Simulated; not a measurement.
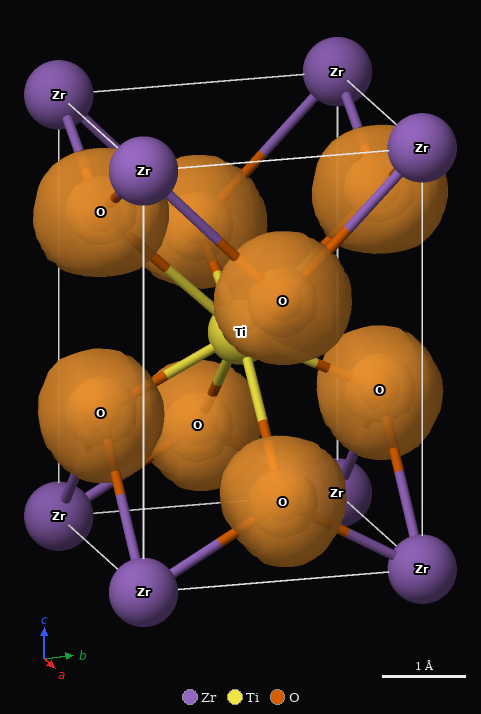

Figure. ZrTiO₄. Isosurface of the ELF at 0.75 (orange), seen slightly off an axis. Core shells and regions of very low density are left out. Sticks mark near contacts.

Space group P-4m2; a structure from a database of computed crystals, not necessarily the ambient phase; started from the tetragonal host prototype, which need not be the ambient phase; computed without spin polarisation.

Method: DFT, PBE, plane waves, PAW.

In a PAW calculation such maps are meaningful between the atoms, not at the nuclei.

The calculation's input:

```
crystal:
  lattice:
    - [3.52652865, 0.0, 0.0]
    - [0.0, 3.52652865, 0.0]
    - [0.0, 0.0, 5.11827785]
  atoms:
    - { symbol: Zr, position: [0.0, 0.0, 0.0] }
    - { symbol: Ti, position: [0.5, 0.5, 0.5] }
    - { symbol: O, position: [0.5, 0.0, 0.30177491] }
    - { symbol: O, position: [0.5, 0.0, 0.80177491] }
    - { symbol: O, position: [0.0, 0.5, 0.69822509] }
    - { symbol: O, position: [0.0, 0.5, 0.19822509] }
kpoints:
  mp_grid: { grid: [6, 6, 4] }
hamiltonian:
  xc: pbe
scf:
  occupations: { method: fermi_dirac, width: 0.02 }
relax:
  f_tol: 0.005
  cell: {}
output:
  write_density: true
  write_potential: true
  elf: true
  volumetric_format: npy
```

Command:

```sh
dft run input.yaml --threads 4 --pin off --max-ram 6451MiB --backend cpu --events-out ev --progress --plain --runs-dir out
```

Below, planes, directions and counts refer to the conventional cell (a = 3.51 Å, b = 3.51 Å, c = 5.28 Å, α = 90.00°, β = 90.00°, γ = 90.00°).

The fields are those of the run's last geometry, not of the input's.

### Where are the electrons localised?

At this value the surface marks out four regions wrapped around O (the valence shell of each), counted in one cell of 6 atoms. Any copies at cell faces, edges or corners count once. Along the contacts the grid gives the following. Ti–O (1.96 Å): the ELF peaks at about 0.85 in the valence shell of O, 0.6 Å from its nucleus, and is about 0.25 at the midpoint; no shared electron pair shows on this line. Zr–O (2.02 Å): the ELF peaks at about 0.85 in the valence shell of O, 0.6 Å from its nucleus, and drops to about 0.25 between the two atoms (no localised pair shows between them).

Run time: the PBE relaxation behind this (6 atoms in its input) took 20 s of wall time on 4 threads of Intel Xeon Platinum 8259CL (Skylake/Cascade Lake), with a peak memory of 0.45 GiB. The machine was shared, and the program was a development build.
